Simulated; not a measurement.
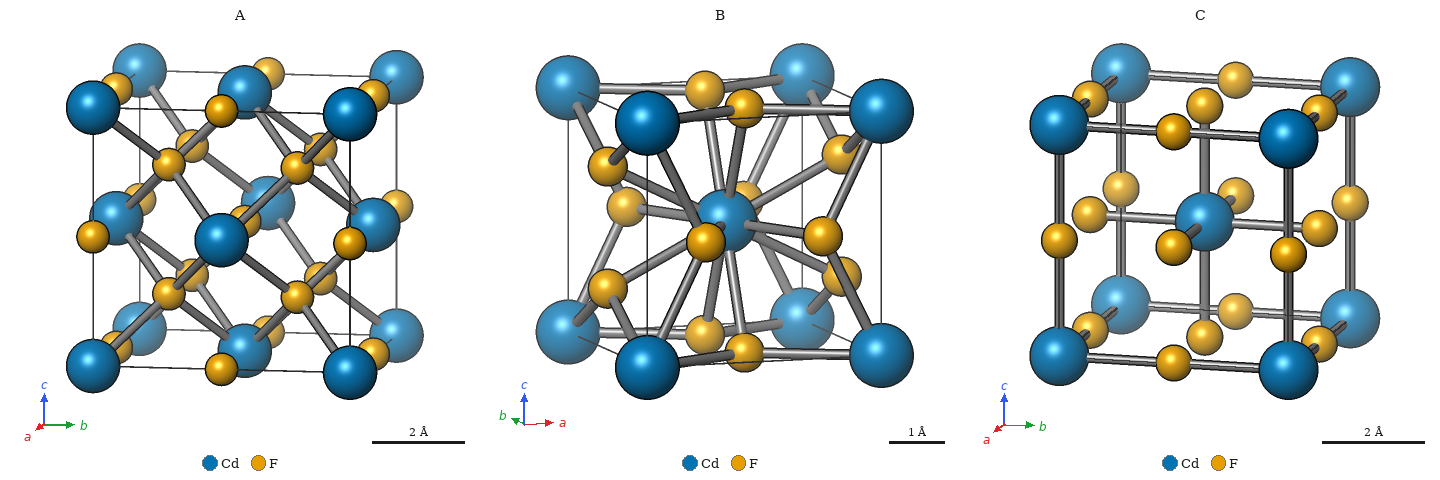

Three structures of CdF3, each relaxed to rest (conventional cells in solid outline, small ones repeated, each panel with its own scale). Method: DFT PBE, scalar-relativistic, plane waves, PAW, with collinear spins.

**What are the structures shown?**

A: D0₃ (BiF₃ or Fe₃Al type), Fm-3m; B: Cr₃Si (A15) type, Pm-3n; C: 8 atoms a cell on a body-centred cubic lattice, Im-3m.

**Rank them by energy, lowest first.**

B, then A (+107 meV/atom) and C (+120 meV/atom), energies at zero smearing.

**Collect the results in a table.**

| panel | structure | E − E(lowest) (meV/atom) | volume (Å³/atom) | gap (eV) |
| --- | --- | --- | --- | --- |
| B | Pm-3n | 0 | 11.4 | metal |
| A | Fm-3m | 107 | 11.5 | metal |
| C | Im-3m | 120 | 12.9 | metal |

Some of these may be structure types tried for this composition rather than known phases, and the most stable form need not be among them. Gaps are taken on the k-mesh, the band path or extra points of each run.

Run times: 3 timed runs behind this (PBE cell relaxation; inputs of 4 to 8 atoms) took 31 to 81 s of wall time each, on one thread of various Arm Neoverse and Intel Xeon processors. The hosts were shared with other jobs. The program was a development build.
